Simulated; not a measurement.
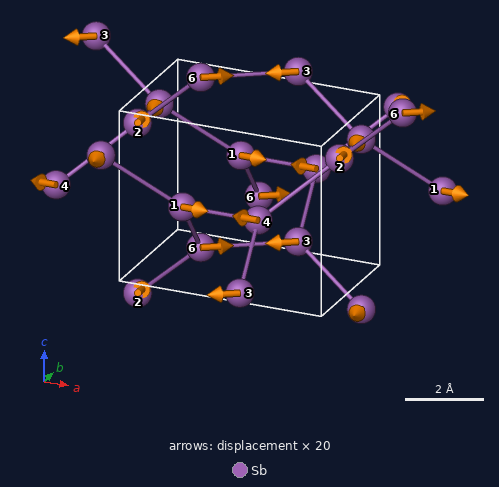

This is a relaxation of a crystal of Sb (a generated structure, set up in P6_422) (coarse preliminary run). The starting structure is drawn; orange arrows show the displacements (the part carried along by the change of the cell is left out), magnified 20 times.

Style: ball-and-stick. Shown: the cell of the calculation, slightly off an axis.

Level of theory: DFT PBE, scalar-relativistic, plane waves, PAW. Settings: plane-wave cutoff 420 eV; k-point mesh 3 × 3 × 4; occupations gaussian; smearing width 0.1 eV; no spin polarisation; cell and atoms relaxed; force threshold 0.04 eV/Å; at most 70 steps.

> Describe the change and its energy.

After 11 accepted moves (14 points after the start) the energy has fallen by 2.934 eV per cell of the calculation. The largest force component goes from 0.017 to 0.0015 eV/Å. The pressure goes from 11.67 to 0.03 GPa. The line search rejected the trial step at point 9 of the run, counted from 0. At 2 points the geometry stayed and the basis and grid were re-selected for the new cell (energy shift of 0.139 eV per cell of the calculation at most each time). The largest moves relative to the cell, 0.046 Å, are those of Sb atoms. The volume changes by +10.5 %, with a = b 7.088 → 8.538 Å (+20.5 %), c 4.498 → 3.425 Å (−23.8 %). Near-neighbour distances that change, for instance: Sb–Sb 2.654 → 3.105 Å, Sb–Sb 2.676 → 2.947 Å. Among the angles between lasting bonds that change: Sb–Sb–Sb 131.1° → 125.1°, Sb–Sb–Sb 114.5° → 117.4°. The space group stays P6_422 (No. 181). Cost: 5.2 min on 1 thread of Intel(R) Xeon(R) Processor @ 2.50GHz (Skylake/Cascade Lake), on a shared host, peak memory 0.45 GiB.
